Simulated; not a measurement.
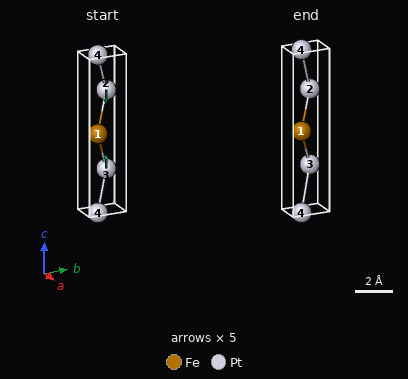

The structure of solid FePt3 (a generated structure, set up in P-6m2) (coarse preliminary run) before (left) and after (right) a relaxation, at one scale. The green arrows give the displacements (the part carried along by the change of the cell is left out), magnified 5 times.

The picture is a ball-and-stick view of the cell of the calculation, seen slightly off an axis.

All numbers below come from an electronic-structure code, DFT PBE, scalar-relativistic, plane waves, PAW.

Input
```yaml
crystal:
  lattice:
    - [2.79629801, 0.0, 0.0]
    - [-1.39814901, 2.42166511, 0.0]
    - [0.0, 0.0, 8.80636984]
  atoms:
    - { symbol: Fe, position: [0.66666667, 0.33333333, 0.5], spin: 4.0 }
    - { symbol: Pt, position: [0.33333333, 0.66666667, 0.75] }
    - { symbol: Pt, position: [0.33333333, 0.66666667, 0.25] }
    - { symbol: Pt, position: [0.66666667, 0.33333333, 0.0] }
basis:
  ecutwfc: 420
kpoints:
  mp_grid: { grid: [6, 6, 2] }
hamiltonian:
  xc: pbe
scf:
  occupations: { method: gaussian, width: 0.1 }
  lower_state_search: "off"
output:
  forces: true
  stress: true
  eigenvalues: true
  populations: true
magnetization:
  spin_polarized: true
relax:
  adjacent_minimum: "off"
  f_tol: 0.04
  max_steps: 70
  cell: { stress_tol: 0.4 }
```

Command:
```bash
dft run input.yaml --threads 1 --pin off --max-ram 2560MiB --backend cpu --events-out ev --progress --plain --runs-dir out
```

Q: Describe what moved and what it gained.

A: The largest moves relative to the cell, 0.17 Å, are those of Pt2 and Pt3. Pt3 goes along +c. Fe stays in place. The volume changes by −0.1 %, with a = b 2.796 → 2.749 Å (−1.7 %), c 8.806 → 9.104 Å (+3.4 %). Among the contacts that change: Pt2–Pt4 2.730 → 2.912 Å, Fe1–Pt2 2.730 → 2.641 Å, Pt2–Pt2 2.796 → 2.749 Å, Fe1–Fe1 2.796 → 2.749 Å. The space group stays P-6m2 (No. 187). The energy falls by 107 meV per atom in 4 accepted moves (5 points after the start). The largest force component goes from 2.1 to 0.0049 eV/Å. Pressure: 2.74 GPa at the start and −0.03 GPa at the end. The SCF was repeated once at an unchanged geometry on a basis and grid sized afresh for the cell, which shifted the energy by less than 0.05 meV per atom at most.

Limits of the set-up: the k-point mesh may be coarse for a cell with partly filled bands.

The PBE cell relaxation behind this (4 atoms in its input) took 40 s of wall time on one thread of AMD EPYC 7R43 (Zen 3), with a peak memory of 0.41 GiB. The host was shared, and the program was a development build.
